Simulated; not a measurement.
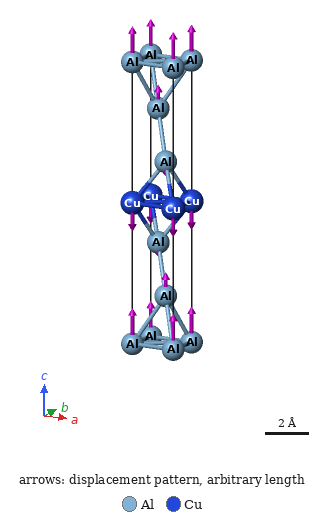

One vibrational mode of solid Al5Cu (a generated structure) at the zone centre. The purple arrows are the displacements of the atoms (eigenvector over the root of the mass), of arbitrary overall length and sign. Style: ball-and-stick. Shown: the cell of the calculation, slightly off an axis.

Level of theory: DFT PBE, scalar-relativistic, plane waves, PAW. Settings: plane-wave cutoff 420 eV; k-point mesh 18 × 18 × 4; occupations fermi dirac; smearing width 0.15 eV; no spin polarisation.

The frequencies depend somewhat on the k-mesh and the smearing.

Q: Give the symmetry, activity and frequency of this mode.

A: This is the A₂u mode at 134 cm⁻¹, optical level 4 of 10, counted from below, infrared-active by symmetry. All motion is along c; the kinetic energy is shared as Al 58 %, Cu 42 %. In this calculation the crystal has no gap, so free carriers would screen its infrared response.

Run time: the PBE phonon run behind this took 12 min of wall time on 4 threads of Arm Neoverse V2, with a peak memory of 3.9 GiB. The host was shared, and the program was a development build.
